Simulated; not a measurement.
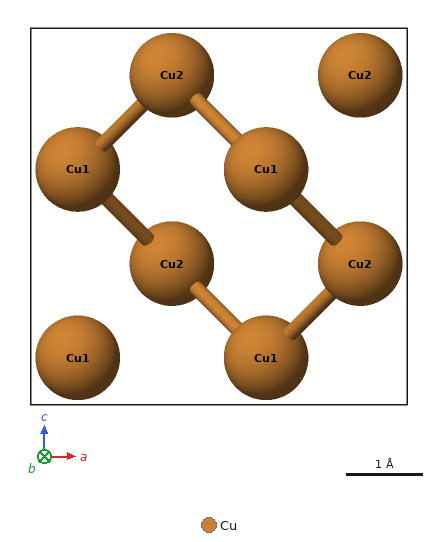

**Figure 1.** The structure (ball-and-stick view of the cell 4 times as large as that of the calculation, set on its symmetry axes, along the b axis; atoms are numbered from 1 in the order of the input). Near neighbours in the crystal (not all of them lie inside the picture): Cu has 4 Cu at 2.17 Å.

**What a change does: single-point calculation on Cu**

System: Cu (Fd-3m, 2 atoms in the cell).
Method of the first run: DFT, PBEsol, plane waves (420 eV) with PAW, scalar-relativistic, no spin polarisation.

Text and figures count atoms from 1; the logs count them from 0 in places.

**The input, the first run**
```yaml
crystal:
  lattice:
    - [0.0, 2.5064578217, 2.5064578217]
    - [2.5064578217, 0.0, 2.5064578217]
    - [2.5064578217, 2.5064578217, 0.0]
  atoms:
    - { symbol: Cu, position: [0.125, 0.125, 0.125] }
    - { symbol: Cu, position: [0.875, 0.875, 0.875] }
hamiltonian:
  xc: pbesol
  pseudopotentials:
    kind: paw
    paw:
      Cu: "pseudopotentials/Cu.paw"
basis:
  ecutwfc: 420
  fft_grid_basis: typed
kpoints:
  mp_grid: { grid: [17, 17, 17], shift: [0, 0, 0] }
magnetization:
  spin_polarized: false
scf:
  occupations: { method: fermi_dirac, width: 0.1 }
output:
  stress: true
```

Hardware: 2 threads of an x86-64 CPU, shared host.

**Output, shortened to warnings, some set-up lines, iterations and results (the first run)**
```
Warning: [file] the record states the generating functional pbe (its physics header spells it `PBE`), which answers neither for hamiltonian.xc's functional nor for the pbesol family's — results may be inconsistent (PPs are generated against a specific XC)
Basis set: ecut = 420 eV, 609 PW (Γ)
Symmetry: 48 space group operations
k-points: 165 of 4913
Initial density: superposition of atomic densities (neutral atoms: chi_scale 0, normalization atom), corrected by the library's trained network
[...]
SCF iter   1: F=—  HF=-13175.024916 eV  |F-HF|=—  |Δ(HF+E_count)|=         —  Δρ=1.68e-2  dr2=4.64e-2  ethr=1.77e-3  ⟨swp⟩=5.5  Hψ=14366  notcnv=0
SCF iter   2: F=—  HF=-13175.088555 eV  |F-HF|=—  |Δ(HF+E_count)|=   6.36e-2  Δρ=4.13e-2  dr2=2.86e-1  ethr=1.22e-4  ⟨swp⟩=2.0  Hψ=8910  notcnv=0
SCF iter   3: F=—  HF=-13175.015101 eV  |F-HF|=—  |Δ(HF+E_count)|=   7.35e-2  Δρ=1.31e-3  dr2=2.54e-4  ethr=1.22e-4  ⟨swp⟩=2.0  Hψ=7590  notcnv=0
SCF iter   4: F=—  HF=-13175.015155 eV  |F-HF|=—  |Δ(HF+E_count)|=   5.34e-5  Δρ=1.66e-4  dr2=1.09e-5  ethr=6.68e-7  ⟨swp⟩=2.0  Hψ=6139  notcnv=0
SCF iter   5: F=—  HF=-13175.015157 eV  |F-HF|=—  |Δ(HF+E_count)|=   2.27e-6  Δρ=1.23e-4  dr2=3.49e-6  ethr=2.88e-8  ⟨swp⟩=2.2  Hψ=5246  notcnv=0
SCF iter   6: F=—  HF=-13175.015158 eV  |F-HF|=—  |Δ(HF+E_count)|=   7.96e-7  Δρ=4.37e-5  dr2=6.11e-7  ethr=9.19e-9  ⟨swp⟩=1.0  Hψ=3795  notcnv=0
SCF iter   7: F=-13175.015158 eV  HF=-13175.015158 eV  |F-HF|=9.67e-9  |Δ(HF+E_count)|=   2.54e-7  Δρ=1.05e-5  dr2=5.52e-8  ethr=2.63e-10  ⟨swp⟩=2.9  Hψ=14429  notcnv=0
SCF 1 converged in 7 iterations: F = -13175.015158 eV  dr2 = 5.52e-8
SCF converged after 7 iterations
Free energy (F): -13175.015158 eV
Harris-Foulkes:  -13175.015158 eV  (|F-HF|=9.67e-9)
Internal energy: -13174.989415 eV  (E = F + TS)
E sigma→0 (E₀):  -13175.002287 eV
Entropy (-TS):   -0.025743 eV (-12.872 meV/atom)
Fermi energy:    11.181329 eV
--- Per-component energies (eV) ---
  E_band       = -922.629935
  E_kinetic    = 602.310989
  E_local      = -9916.539951  (includes V_loc(G=0)·N_el)
  E_nonlocal   = 789.536241
  E_hartree    = 4369.348780
  E_xc         = -176.362811
  E_vxc        = -228.547121  (∫ρ·V_xc dr)
  E_paw        = -3257.716561  (= ΣΔE_a)
  E_vpaw       = -908.107996  (= ΣTr[D̂ρ^β])
  E_aug_tail   = 0.000497  (compensation charges beyond the density's cutoff)
  E_ewald      = -5585.979005
  E_core_change = 0.412404  (= ΣΔE_core)
  E_smearing   = -0.025743  (= −TS)
  E_closure    = -0.000000  (closes the sum)
  Σ components = -13175.015158   (vs F -13175.015158, Δ=0.00e0)
--- Stress (GPa, compression-positive) ---
       11.939437       0.000000      -0.000000
        0.000000      11.939437      -0.000000
        0.000000       0.000000      11.939437
  P = ⅓ Tr σ = 11.9394 GPa (119.394 kbar)
```

For the second run the input was changed thus:
```diff
-    - [0.0, 2.5064578217, 2.5064578217]
-    - [2.5064578217, 0.0, 2.5064578217]
-    - [2.5064578217, 2.5064578217, 0.0]
+    - [0.0, 2.5802191117, 2.5802191117]
+    - [2.5802191117, 0.0, 2.5802191117]
+    - [2.5802191117, 2.5802191117, 0.0]
+  write_density: true
+  write_potential: true
+  elf: true
+  volumetric_format: npy
```

What does this change do to the results?

With the same functional and potentials, the second run lies 64.0 meV per atom lower. The pressure goes from 11.94 to 3.10 GPa. The volume per atom goes from 15.75 to 17.18 Å³. The number of SCF iterations is the same. The plane waves at Γ go from 609 to 645.

**Output, shortened to warnings, some set-up lines, iterations and results (the second run)**
```
Warning: [file] the record states the generating functional pbe (its physics header spells it `PBE`), which answers neither for hamiltonian.xc's functional nor for the pbesol family's — results may be inconsistent (PPs are generated against a specific XC)
Basis set: ecut = 420 eV, 645 PW (Γ)
Symmetry: 48 space group operations
k-points: 165 of 4913
Initial density: superposition of atomic densities (neutral atoms: chi_scale 0, normalization atom), corrected by the library's trained network
[...]
SCF iter   1: F=—  HF=-13175.151917 eV  |F-HF|=—  |Δ(HF+E_count)|=         —  Δρ=1.52e-2  dr2=4.10e-2  ethr=1.77e-3  ⟨swp⟩=5.5  Hψ=14286  notcnv=0
SCF iter   2: F=—  HF=-13175.223574 eV  |F-HF|=—  |Δ(HF+E_count)|=   7.17e-2  Δρ=4.18e-2  dr2=3.24e-1  ethr=1.08e-4  ⟨swp⟩=2.0  Hψ=8910  notcnv=0
SCF iter   3: F=—  HF=-13175.143188 eV  |F-HF|=—  |Δ(HF+E_count)|=   8.04e-2  Δρ=1.08e-3  dr2=1.47e-4  ethr=1.08e-4  ⟨swp⟩=2.0  Hψ=7591  notcnv=0
SCF iter   4: F=—  HF=-13175.143225 eV  |F-HF|=—  |Δ(HF+E_count)|=   3.69e-5  Δρ=1.37e-4  dr2=8.53e-6  ethr=3.88e-7  ⟨swp⟩=2.5  Hψ=6560  notcnv=0
SCF iter   5: F=—  HF=-13175.143227 eV  |F-HF|=—  |Δ(HF+E_count)|=   2.13e-6  Δρ=6.82e-5  dr2=2.49e-6  ethr=2.24e-8  ⟨swp⟩=1.0  Hψ=3795  notcnv=0
SCF iter   6: F=—  HF=-13175.143227 eV  |F-HF|=—  |Δ(HF+E_count)|=   5.82e-7  Δρ=3.79e-5  dr2=2.66e-7  ethr=6.54e-9  ⟨swp⟩=2.0  Hψ=5315  notcnv=0
SCF iter   7: F=-13175.143227 eV  HF=-13175.143227 eV  |F-HF|=1.30e-9  |Δ(HF+E_count)|=   2.39e-8  Δρ=4.72e-6  dr2=4.23e-9  ethr=2.63e-10  ⟨swp⟩=7.5  Hψ=22097  notcnv=0
SCF 1 converged in 7 iterations: F = -13175.143227 eV  dr2 = 4.23e-9
SCF converged after 7 iterations
Free energy (F): -13175.143227 eV
Harris-Foulkes:  -13175.143227 eV  (|F-HF|=1.30e-9)
Internal energy: -13175.116938 eV  (E = F + TS)
E sigma→0 (E₀):  -13175.130083 eV
Entropy (-TS):   -0.026289 eV (-13.145 meV/atom)
Fermi energy:    9.792231 eV
--- Per-component energies (eV) ---
  E_band       = -966.250829
  E_kinetic    = 600.657509
  E_local      = -10192.211913  (includes V_loc(G=0)·N_el)
  E_nonlocal   = 790.140884
  E_hartree    = 4486.120292
  E_xc         = -175.162690
  E_vxc        = -226.941334  (∫ρ·V_xc dr)
  E_paw        = -3258.782574  (= ΣΔE_a)
  E_vpaw       = -910.145578  (= ΣTr[D̂ρ^β])
  E_aug_tail   = 0.000546  (compensation charges beyond the density's cutoff)
  E_ewald      = -5426.291397
  E_core_change = 0.412404  (= ΣΔE_core)
  E_smearing   = -0.026289  (= −TS)
  E_closure    = 0.000000  (closes the sum)
  Σ components = -13175.143227   (vs F -13175.143227, Δ=0.00e0)
--- Stress (GPa, compression-positive) ---
        3.096906      -0.000000       0.000000
       -0.000000       3.096906       0.000000
       -0.000000       0.000000       3.096906
  P = ⅓ Tr σ = 3.0969 GPa (30.969 kbar)
```

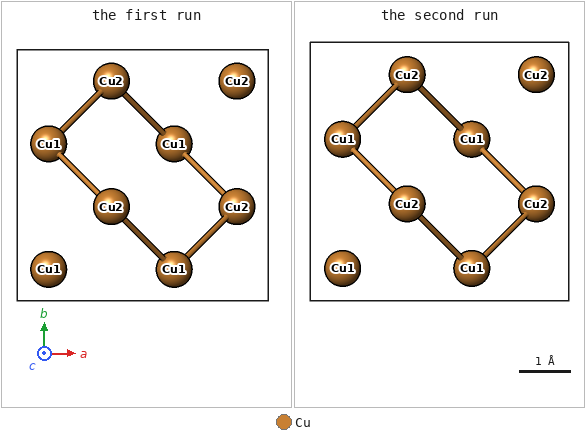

**Figure 2.** The two input geometries at one scale (ball-and-stick view of the cell 4 times as large as that of the calculation, set on its symmetry axes, along the c axis). The atoms keep their places relative to the cell (all moves are under 0.005 Å). The drawn cell changes as follows: a = b = c 5.013 → 5.160 Å (+2.9 %); the volume changes by +9.1 %. Among the contacts that change: Cu1–Cu2 2.171 → 2.235 Å.

**The two runs side by side**

| quantity | the first run | the second run |
| --- | --- | --- |
| outcome | converged | converged |
| free energy per atom (eV) | −6587.5076 | −6587.5716 |
| energy per atom, smearing taken to zero (eV) | −6587.5011 | −6587.5650 |
| pressure (GPa) | 11.94 | 3.10 |
| volume per atom (Å³) | 15.75 | 17.18 |
| SCF iterations | 7 | 7 |
| irreducible k-points | 165 | 165 |
| plane waves at Γ | 609 | 645 |
| wall time (shared host) | 1.8 s | 2.2 s |

For both runs: Warnings: the PAW datasets were made with another functional. For the first run: The cell is under a pressure of 11.9 GPa at this level, so it is not at its volume of zero pressure.
